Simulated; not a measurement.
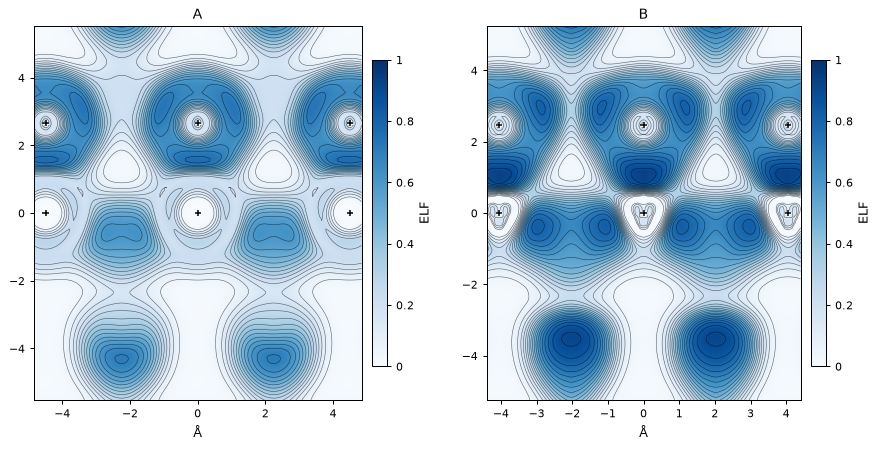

The electron localisation function of 2 systems, each on a plane through atoms (crosses mark nuclei in the plane).

Computed with DFT, r2SCAN, plane waves, PAW.

System 1: AlAs, the (100) plane of the conventional cell. Space group R3m; started from the zincblende prototype, which need not be the ambient phase; changed on purpose from its base cell (epitaxial 111 strain +1.0%).

```xyz
6
Lattice="2.8673 0.0000 -2.8673 -2.8673 2.8673 0.0000 5.6495 5.6495 5.6495" Properties=species:S:1:pos:R:3 pbc="T T T"
Al    2.8350    2.8350   -0.0323
Al    2.8066    5.6739    2.8066
Al    5.6456    5.6456    5.6456
As    1.4163    1.4163    1.4163
As    4.2552    4.2552    1.3879
As    4.2268    7.0941    4.2268
```

System 2: InAs, the (100) plane of the conventional cell. Space group R3m; started from the zincblende prototype, which need not be the ambient phase; changed on purpose from its base cell (epitaxial 111 strain +4.0%); computed pressure about −3 GPa in this cell.

Which map belongs to which system?

Panel A is system 2, InAs: the plane holds In and As. In–As (2.65 Å): the ELF peaks at about 0.75 between the atoms (localised, covalent bonding). Panel B is system 1, AlAs: the plane holds Al and As. Al–As (2.46 Å): the ELF peaks at about 0.95 between the atoms: a shared electron pair.

Of two timed runs behind this (r2SCAN single point; inputs of 2 atoms), the shorter took 4.2 s of wall time and the longer 6 s, on 2 threads of AMD EPYC 7R13 (Zen 3). Launch command of the longer: `dft run input.yaml --threads 2 --pin off --max-ram 20275MiB --backend cpu --events-out ev --progress --plain --runs-dir out`. The hosts were shared, and the program was a development build.
